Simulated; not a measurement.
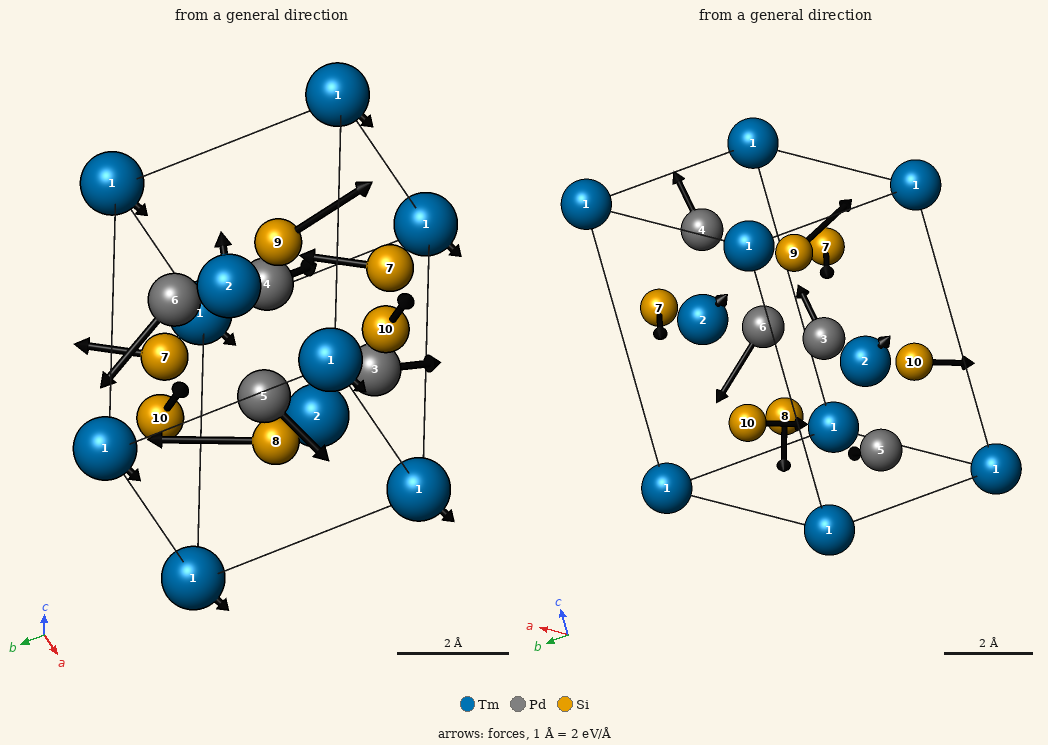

Drawn in the spheres-only manner and seen from two general directions. Atoms at the boundary of the cell (the run's own, in a reduced setting) (the box) are drawn once for each face, edge or corner they touch. The arrows are the computed forces on the atoms.

System: TmSi$_{2}$Pd$_{2}$. The numbers come from DFT, PAW plane waves, PBE, using a 420 eV plane-wave basis, k-points about 0.34 Å⁻¹ apart, Fermi-Dirac smearing of 0.1 eV, no spin polarisation (a spin-restricted run, not always the ground state).

Could this be the end point of a relaxation?

Answer. No. The atoms still feel forces of up to about 3.9 eV/Å, far above a usual threshold of 0.01 to 0.03 eV/Å.

Note that this is a known structure type with the cell strained and the atoms shaken on purpose, and that it hasn't been relaxed. It went into a calculation with the program.

Run time: the run behind this (10 atoms in its input) took 4.1 min on one thread (processor not recorded). The program was a development build.
